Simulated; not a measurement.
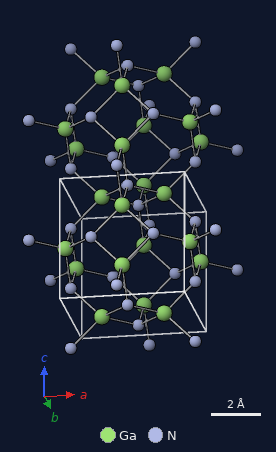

A crystal of GaN (a generated structure, set up in Pm-3n) (coarse preliminary run), before the relaxation. Style: ball-and-stick. Shown: the cell of the calculation, repeated 1 × 1 × 2 with one cell outlined, from a free direction.

Theory: DFT PBE, scalar-relativistic, plane waves, PAW.

Input file:
```yaml
crystal:
  lattice:
    - [5.21533678, 0.0, 0.0]
    - [0.0, 5.21533678, 0.0]
    - [0.0, 0.0, 5.21533678]
  atoms:
    - { symbol: Ga, position: [0.5, 0.0, 0.75] }
    - { symbol: Ga, position: [0.75, 0.5, 0.0] }
    - { symbol: Ga, position: [0.0, 0.75, 0.5] }
    - { symbol: Ga, position: [0.5, 0.0, 0.25] }
    - { symbol: Ga, position: [0.25, 0.5, 0.0] }
    - { symbol: Ga, position: [0.0, 0.25, 0.5] }
    - { symbol: "N", position: [0.0, 0.5, 0.75] }
    - { symbol: "N", position: [0.75, 0.0, 0.5] }
    - { symbol: "N", position: [0.5, 0.75, 0.0] }
    - { symbol: "N", position: [0.0, 0.5, 0.25] }
    - { symbol: "N", position: [0.25, 0.0, 0.5] }
    - { symbol: "N", position: [0.5, 0.25, 0.0] }
basis:
  ecutwfc: 420
kpoints:
  mp_grid: { grid: [4, 4, 4] }
hamiltonian:
  xc: pbe
scf:
  occupations: { method: gaussian, width: 0.1 }
  lower_state_search: "off"
output:
  forces: true
  stress: true
  eigenvalues: true
relax:
  adjacent_minimum: "off"
  f_tol: 0.04
  max_steps: 70
  cell: { stress_tol: 0.4 }
```

Launched with:
```bash
dft run input.yaml --threads 1 --pin off --max-ram 2560MiB --backend cpu --events-out ev --progress --plain --runs-dir out
```

**What does the optimiser find from here?**

The atoms keep their places relative to the cell (all moves are under 0.005 Å). Cell: a = b = c 5.215 → 5.569 Å (+6.8 %). Volume +21.8 %. Near-neighbour distances that change, for instance: Ga1–N11 1.844 → 1.969 Å. The space group stays Pm-3n (No. 223). The energy falls by 284 meV per atom in 4 accepted moves (6 points after the start). All forces vanish by symmetry, so only the cell relaxes. Pressure: 41.85 GPa at the start and 0.14 GPa at the end. The SCF was repeated twice at an unchanged geometry on a basis and grid sized afresh for the cell, which shifted the energy by 14.7 meV per atom at most. Cost: 54 s on 1 thread of Arm Neoverse V2, with other jobs on the host, peak memory 0.44 GiB.

Step by step:

| step | E − E(0), meV/atom | pressure, GPa | volume, Å³/atom | note |
| --- | --- | --- | --- | --- |
| 0 | 0.00 | 41.85 | 11.821 |  |
| 1 | -213.25 | 16.31 | 13.056 |  |
| 2 | -265.80 | 3.27 | 13.988 |  |
| 3 | -268.05 | 0.37 | 14.243 |  |
| 4 | -282.76 | 1.65 | 14.243 | same geometry, new basis |
| 5 | -283.22 | 0.13 | 14.396 |  |
| 6 | -283.66 | 0.14 | 14.396 | same geometry, new basis |

Final geometry:

```
CELL_PARAMETERS angstrom
5.56943 0.00000 0.00000
0.00000 5.56943 0.00000
0.00000 0.00000 5.56943
ATOMIC_POSITIONS crystal
Ga 0.50000 0.00000 0.75000
Ga 0.75000 0.50000 0.00000
Ga 0.00000 0.75000 0.50000
Ga 0.50000 0.00000 0.25000
Ga 0.25000 0.50000 0.00000
Ga 0.00000 0.25000 0.50000
N 0.00000 0.50000 0.75000
N 0.75000 0.00000 0.50000
N 0.50000 0.75000 0.00000
N 0.00000 0.50000 0.25000
N 0.25000 0.00000 0.50000
N 0.50000 0.25000 0.00000
```

After the run, drawn alike:

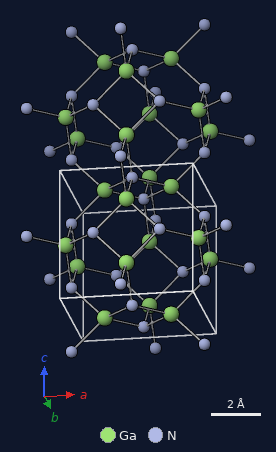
